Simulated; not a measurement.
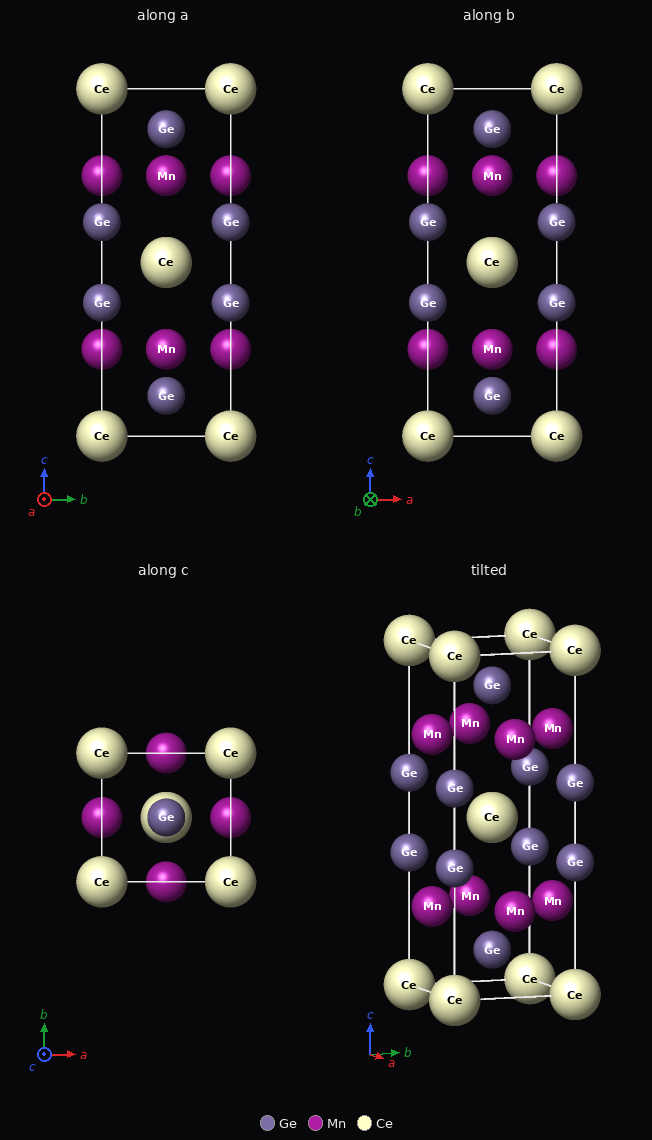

View along the a axis, along the b axis, along the c axis and slightly off an axis, drawn as a spheres-only model. The wireframe shows the conventional unit cell.

Lattice parameters: a = 4.091 Å, b = 4.091 Å, c = 11.036 Å, α = 90.00°, β = 90.00°, γ = 90.00°.

Q: Record the structure as a table of Wyckoff sites, with free fractional coordinates to two decimals.

A: Space group I4/mmm (No. 139).
```
atom  site     x     y     z
  Ge    4e  0.00  0.00  0.38
  Mn    4d  0.00  0.50  0.25
  Ce    2a  0.00  0.00  0.00
```

About the cell: it is a generated cell, made by putting these elements into a known structure type (the compound may or may not exist in this form), and it is unrelaxed. The program was used for an electronic-structure calculation on it.

Cost: the run behind this (5 atoms in its input) took 5.8 min on one thread (processor not recorded). The program was a development build.
